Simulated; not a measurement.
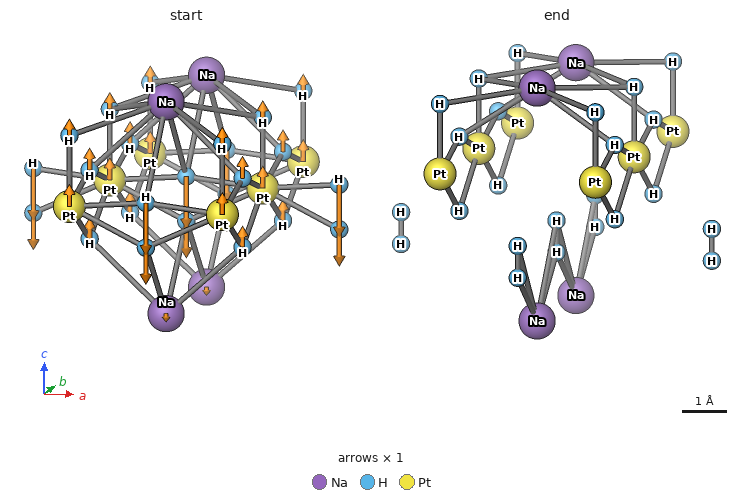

The structure of a crystal of Na2H6Pt (built on the Yb2Ge6Pd-38 type type) before (left) and after (right) a relaxation, at one scale. The orange arrows give the displacements (the part carried along by the change of the cell is left out), at their true length.

A ball-and-stick model of the atoms within 4.2 Å of the atom that moves most (axes of the conventional cell (2 times the calculation's cell)), seen slightly off an axis. Lengths and directions refer to the drawn axes.

The calculation used DFT, r2SCAN+rVV10, plane waves, PAW.

Input file:
```yaml
crystal:
  lattice:
    - [3.6386164305, 0.0, 0.0]
    - [0.0, 1.6770419842, 7.8230716593]
    - [0.0, -1.6770419842, 7.8230716593]
  atoms:
    - { symbol: Na, position: [0.0, 0.962449173, 0.962449173] }
    - { symbol: Na, position: [0.0, 0.6472216455, 0.6472216455] }
    - { symbol: H, position: [0.0, 0.2780519993, 0.2780519993] }
    - { symbol: H, position: [0.0, 0.3446218356, 0.3446218356] }
    - { symbol: H, position: [0.5, 0.5437365469, 0.5437365469] }
    - { symbol: H, position: [0.5, 0.1840454362, 0.1840454362] }
    - { symbol: H, position: [0.5, 0.8573750365, 0.8573750365] }
    - { symbol: H, position: [0.5, 0.7550403206, 0.7550403206] }
    - { symbol: Pt, position: [0.5, 0.2894570065, 0.2894570065] }
kpoints:
  mp_grid: { grid: [6, 8, 8] }
hamiltonian:
  xc: r2scan
  dispersion: rvv10
scf:
  occupations: { method: fermi_dirac, width: 0.03 }
relax:
  f_tol: 0.01
  cell: {}
  max_steps: 120
```

Run as
```bash
dft run input.yaml --threads 4 --pin off --max-ram 4608MiB --backend cpu --events-out ev --progress --plain --runs-dir out
```

Summarise the run.

The run was cut off at its time limit before the relaxation converged, so the last structure is only a point on the way. The energy falls by 42.7 meV per atom in 10 geometry steps. Largest force component: 0.47 eV/Å at the start, 0.46 eV/Å at the end. The pressure goes from −0.38 to 0.04 GPa. The largest move relative to the cell is that of H3, 1.24 Å along −c. By element the largest moves are H 1.24 Å, Pt 0.53 Å, Na 0.21 Å. Cell: a 3.639 → 3.697 Å (+1.6 %), b 3.354 → 3.214 Å (−4.2 %), c 15.646 → 16.660 Å (+6.5 %). Volume +3.7 %. Some distances before and after: Na2–H3 2.646 → 3.743 Å, H4–Pt9 2.014 → 2.968 Å, Na1–H3 3.337 → 2.598 Å, Na1–H7 2.452 → 3.080 Å. Near contacts open: H3–Pt9 (1.83 → 2.43 Å), H4–Pt9 (2.01 → 2.97 Å). Bond angles that change, for instance: H8–Na2–H8 94.3° → 112.7°, Na2–H8–Na2 94.3° → 112.7°, H7–Pt9–H7 115.3° → 108.5°. The space group stays Amm2 (No. 38).

Time and hardware: the r2SCAN+rVV10 relaxation behind this (9 atoms in its input) was stopped at its time limit after 7.6 min of wall time on 4 threads of Intel Xeon at 2.5 GHz (Skylake/Cascade Lake), with a peak memory of 0.83 GiB. The host was shared, and the program was a development build.
